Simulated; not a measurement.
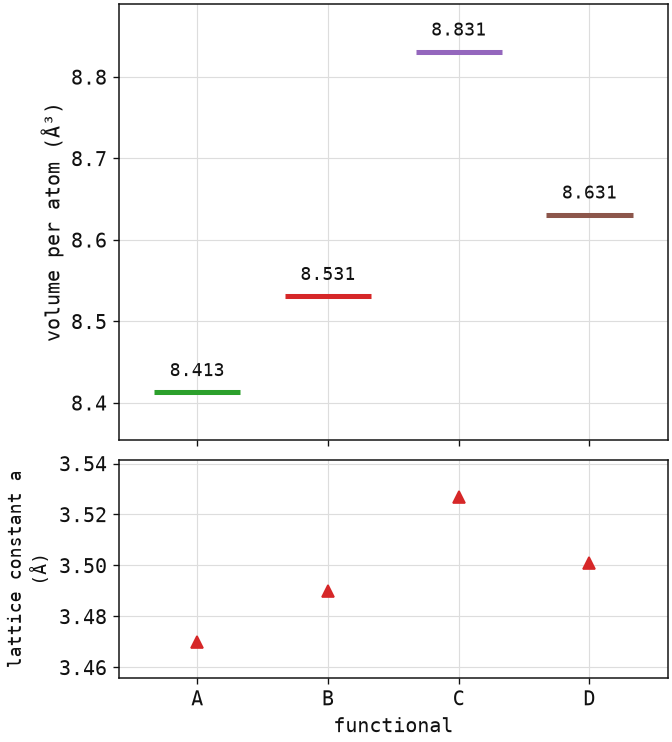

The plot gives the computed volume per atom by functional, with the lattice constant a below, for SiO₂. The labels are replaced by letters. In alphabetical order the cases are: LDA; PBE; PBEsol; r2SCAN.

How it was computed, with an electronic-structure code: relaxed lattice of one prototype by several density functionals, zero stress, symmetry kept, spin-unpolarised plane waves.

```csv
setting,value
prototype,anatase
atoms in cell,6
periodic directions,3
```

Q: Which letter stands for which functional?

A: A: LDA (8.413 Å³); B: r2SCAN (8.531 Å³); C: PBE (8.831 Å³); D: PBEsol (8.631 Å³).

Cost: 4 timed runs behind this (inputs of 6 atoms) needed 16 to 37 s of wall time each, on 2 threads of AMD EPYC 7R13 (Zen 3). The hosts were shared, so the times are rough. The program was a development build.
